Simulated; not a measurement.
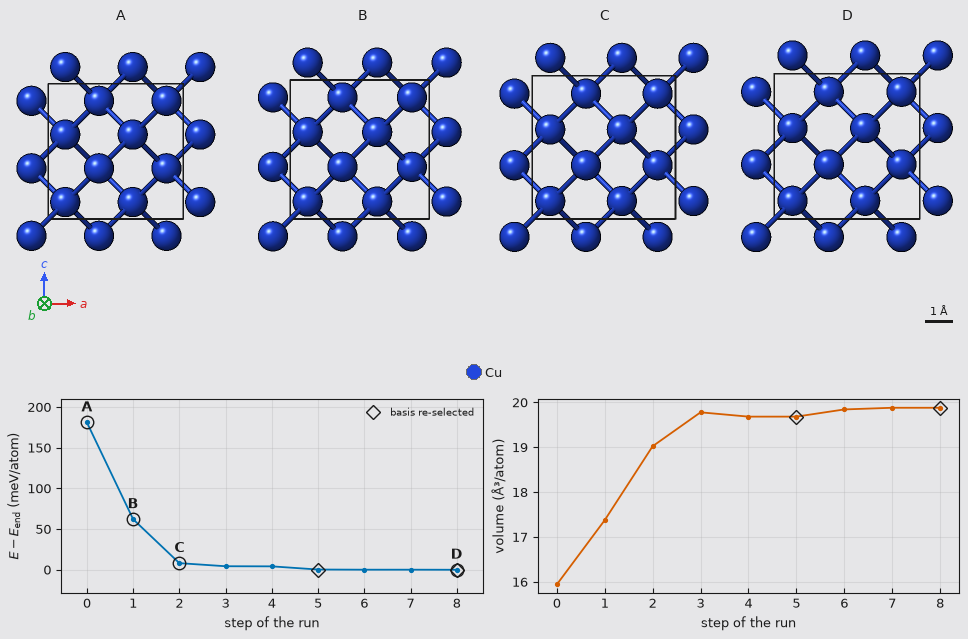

Frames of a relaxation of crystalline Cu (a generated structure, set up in Fd-3m), marked on the history of the run. Style: ball-and-stick. Shown: the conventional cell (4 times the calculation's cell), along the b axis. Lengths and directions refer to the drawn axes.

Phase: diamond.

Computed with DFT, revPBE, plane waves (420 eV) with PAW, scalar-relativistic. Settings: plane-wave cutoff 420 eV; k-point mesh 11 × 11 × 11; occupations fermi dirac; smearing width 0.1 eV; no spin polarisation; cell and atoms relaxed; force threshold 0.01 eV/Å; at most 60 steps.

Q: What happens along the run?

A: The atoms keep their places relative to the cell (all moves are under 0.005 Å). The volume changes by +24.7 %, with a = b = c 5.034 → 5.418 Å (+7.6 %). Near-neighbour distances that change, for instance: Cu–Cu 2.180 → 2.346 Å. The space group stays Fd-3m (No. 227). After 6 accepted moves (8 points after the start) the energy has fallen by 181 meV per atom. All forces vanish by symmetry, so only the cell relaxes. Pressure: 18.41 GPa at the start and 0.00 GPa at the end. The SCF was repeated twice at an unchanged geometry on a basis and grid sized afresh for the cell, which shifted the energy by 3.9 meV per atom at most. Energy changes below include the shifts from bases selected anew. From step 0 to 1: volume +9.0 %, energy −119 meV per atom. From step 1 to 2: volume +9.5 %, energy −54.0 meV per atom. From step 2 to 8: volume +4.5 %, energy −8.1 meV per atom.

```csv
step,"E − E(0), meV/atom","pressure, GPa","volume, Å³/atom",note
0,0.00,18.41,15.944,
1,-118.98,9.04,17.377,
2,-172.95,2.11,19.025,
3,-176.76,-0.30,19.780,
4,-176.89,-0.01,19.684,
5,-180.80,0.48,19.684,"same geometry, new basis"
6,-181.01,0.10,19.844,
7,-181.00,0.01,19.882,
8,-181.09,0.00,19.882,"same geometry, new basis"
```

Time and hardware: the revPBE relaxation behind this (2 atoms in its input) took 9.9 s on 2 threads of Arm Neoverse V2. The host was shared with other jobs. The program was a development build.
